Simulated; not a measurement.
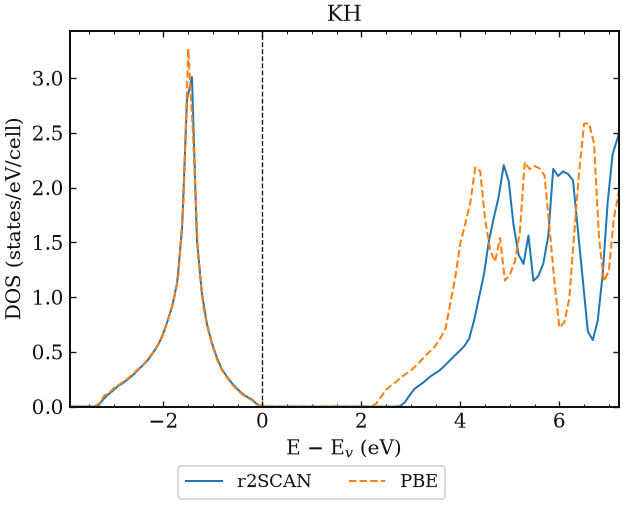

Total densities of states of KH, space group Pm-3m (No. 221), 2 atoms in the cell, by two methods on the same cell. Each is counted from its own valence-band top.

Question: What changes from one method to the other?

Answer: r2SCAN gives a gap of 2.75 eV and PBE gives a gap of 2.20 eV.

Settings. r2SCAN: DFT r2SCAN, scalar-relativistic, plane waves, PAW, no spin polarisation, 8×8×8 k mesh, 500 eV cutoff, Gaussian smearing of 0.02 eV. PBE: DFT PBE, scalar-relativistic, plane waves, PAW, no spin polarisation, 8×8×8 k mesh, 420 eV cutoff, Gaussian smearing of 0.02 eV.

The structure is an invented one, so it need not be a known or stable phase.

Of two timed runs behind this (inputs of 2 atoms), the shorter took 5.5 s of wall time and the longer 7.3 s, on one thread of Intel Xeon Platinum 8581C (Emerald Rapids). The hosts were shared, so the times are rough. The program was a development build.
